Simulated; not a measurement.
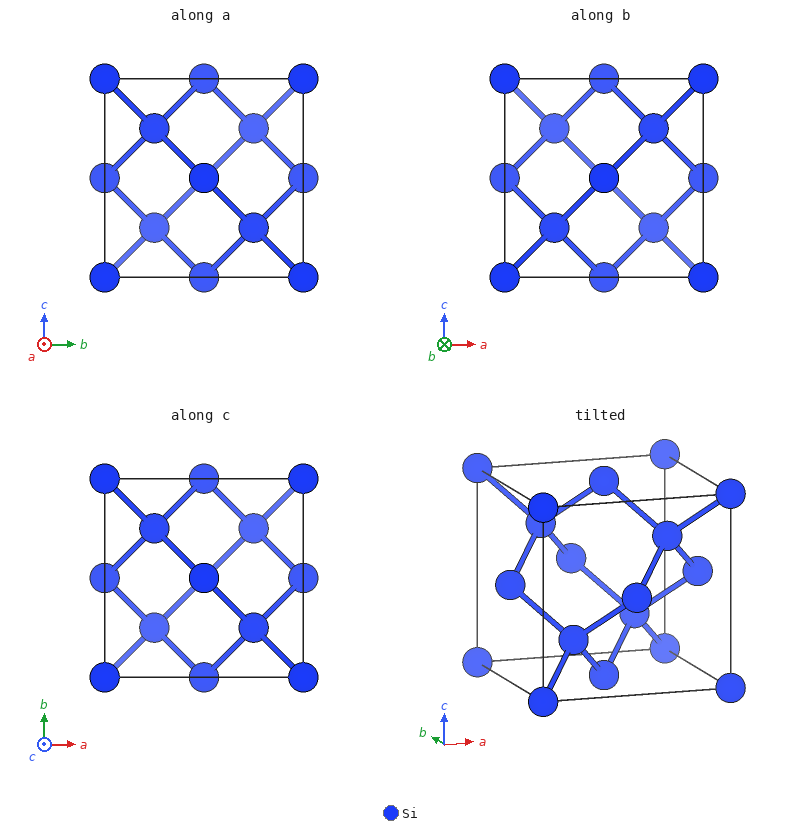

Structure drawing (ball-and-stick), viewed along the a axis, along the b axis, along the c axis and slightly off an axis. The edges of the conventional unit cell are marked.

Lattice parameters: a = 5.6620 Å, b = 5.6620 Å, c = 5.6620 Å, α = 90.000°, β = 90.000°, γ = 90.000°.

**Convert the drawing into a CIF in P1 with every atom of the cell.**

```cif
data_structure
_symmetry_space_group_name_H-M 'P 1'
_symmetry_Int_Tables_number 1
_cell_length_a 5.6620
_cell_length_b 5.6620
_cell_length_c 5.6620
_cell_angle_alpha 90.000
_cell_angle_beta 90.000
_cell_angle_gamma 90.000
_cell_volume 181.51
loop_
_atom_site_label
_atom_site_type_symbol
_atom_site_fract_x
_atom_site_fract_y
_atom_site_fract_z
_atom_site_occupancy
Si1 Si 0.0000 0.0000 0.0000 1
Si2 Si 0.2500 0.7500 0.7500 1
Si3 Si 0.0000 0.5000 0.5000 1
Si4 Si 0.2500 0.2500 0.2500 1
Si5 Si 0.5000 0.0000 0.5000 1
Si6 Si 0.7500 0.7500 0.2500 1
Si7 Si 0.5000 0.5000 0.0000 1
Si8 Si 0.7500 0.2500 0.7500 1
```

The cell started as a structure type filled with this element by a generator (whether the element takes this form wasn't checked). The cell was then strained or its atoms displaced on purpose. It went into a calculation with the program.

At this level of theory the cell isn't at rest (stretched, at -7 GPa), so its distances can differ from those at equilibrium, the more so the softer the solid.

Time and hardware: the PBE single point behind this (2 atoms in its input) needed 0.62 s of wall time on 2 threads of AMD EPYC 7R13 (Zen 3), with a peak memory of 0.42 GiB. The command was `dft run input.yaml --threads 2 --pin off --max-ram 29491MiB --backend cpu --events-out ev --progress --plain --runs-dir out`. The host was shared, and the program was a development build.
